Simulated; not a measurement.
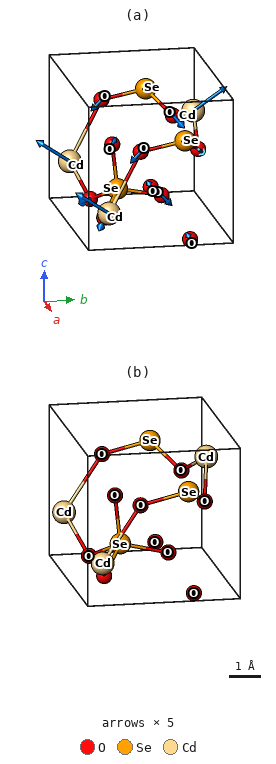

The structure of solid CdSeO4 (a generated structure, set up in Pmn2_1) before (top) and after (bottom) a relaxation, at one scale. The blue arrows give the displacements (the part carried along by the change of the cell is left out), magnified 5 times.

The picture is a ball-and-stick view of the cell of the calculation, reduced to other axes, seen slightly off an axis. Lengths and directions refer to the drawn axes.

The start is a swapped structure.

Method: DFT, PAW plane waves, PBE. Settings: plane-wave cutoff 420 eV; k-point mesh 5 × 5 × 3; occupations fermi dirac; smearing width 0.1 eV; no spin polarisation; cell and atoms relaxed; force threshold 0.03 eV/Å; at most 80 steps.

**What changed between the two?**

After 9 accepted moves (12 points after the start) the energy has fallen by 366 meV per atom. Largest force component: 9 eV/Å at the start, 0.0026 eV/Å at the end. The pressure goes from 33.61 to 0.01 GPa. The SCF was repeated 3 times at an unchanged geometry on a basis and grid sized afresh for the cell, which shifted the energy by 5.8 meV per atom at most. The largest moves relative to the cell, 0.28 Å, are those of Cd atoms. By element the largest moves are Cd 0.28 Å, O 0.14 Å, Se 0.03 Å. The drawn cell changes as follows: a 6.762 → 6.635 Å (−1.9 %), b 4.844 → 5.102 Å (+5.3 %), c 4.866 → 5.107 Å (+5.0 %); the volume changes by +8.5 %. Near-neighbour distances that change, for instance: O–Se 1.527 → 1.691 Å, Cd–O 2.656 → 2.498 Å, O–Se 1.510 → 1.651 Å, O–Se 1.525 → 1.657 Å. Bond angles that change, for instance: O–Cd–O 140.9° → 123.9°, O–Cd–O 142.7° → 153.2°, Se–O–Cd 128.6° → 137.0°. The space group stays Pmn2_1 (No. 31). The run took roughly 4 core-minutes on a shared host.
